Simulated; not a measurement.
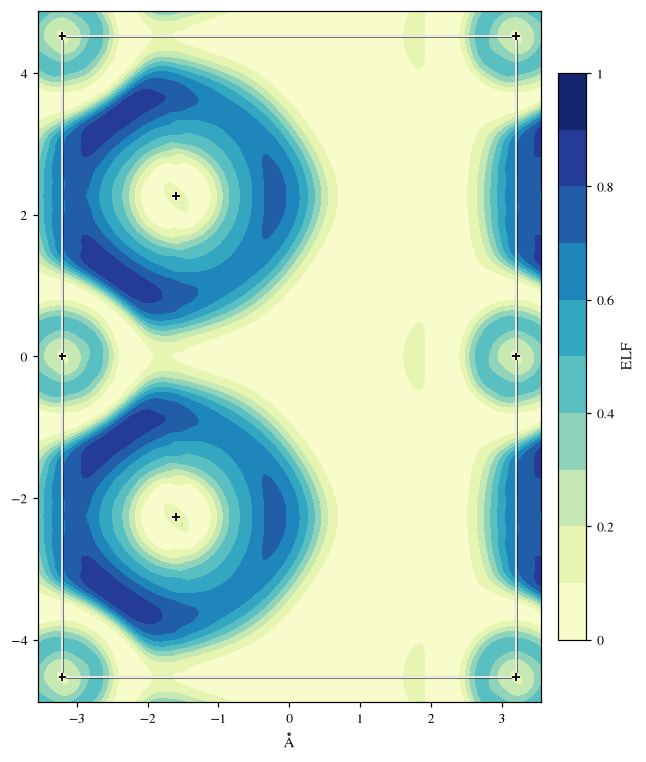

The electron localisation function on a plane through atoms (crosses mark nuclei in the plane).

The calculation used an electronic-structure code, DFT, r2SCAN, plane waves, PAW.

Candidates:
A. AlAs, a = 4.01 Å, b = 4.01 Å, c = 6.58 Å, α = 90.00°, β = 90.00°, γ = 120.00°. Space group P6₃mc; started from the wurtzite prototype, which need not be the ambient phase.
B. Te2W (slab), a = 3.67 Å, b = 3.67 Å, c = 31.70 Å, α = 90.00°, β = 90.00°, γ = 120.00°. Started from the 2H monolayer prototype, which need not be the ambient phase; changed on purpose from its base cell (hydrostatic strain +3.0%).
C. MgTe, a = 6.40 Å, b = 6.40 Å, c = 6.40 Å, α = 90.00°, β = 90.00°, γ = 90.00°. Space group F-43m; started from the zincblende prototype, which need not be the ambient phase; changed on purpose from its base cell (hydrostatic strain -1.0%).

> Which system is this?

Candidate C: MgTe on the (011) plane of the conventional cell, which holds Mg and Te. Mg–Te (2.77 Å): the ELF peaks at about 0.85 in the valence shell of Te, 1.4 Å from its nucleus, and is about 0.85 at the midpoint.

Cost: 3 timed runs behind this (r2SCAN single point; inputs of 2 to 4 atoms) took 3.4 to 19 s of wall time each, on 2 threads of AMD EPYC 7R13 (Zen 3). Launch command of the longest: `dft run input.yaml --threads 2 --pin off --max-ram 20275MiB --backend cpu --events-out ev --progress --plain --runs-dir out`. The hosts were shared, and the program was a development build.
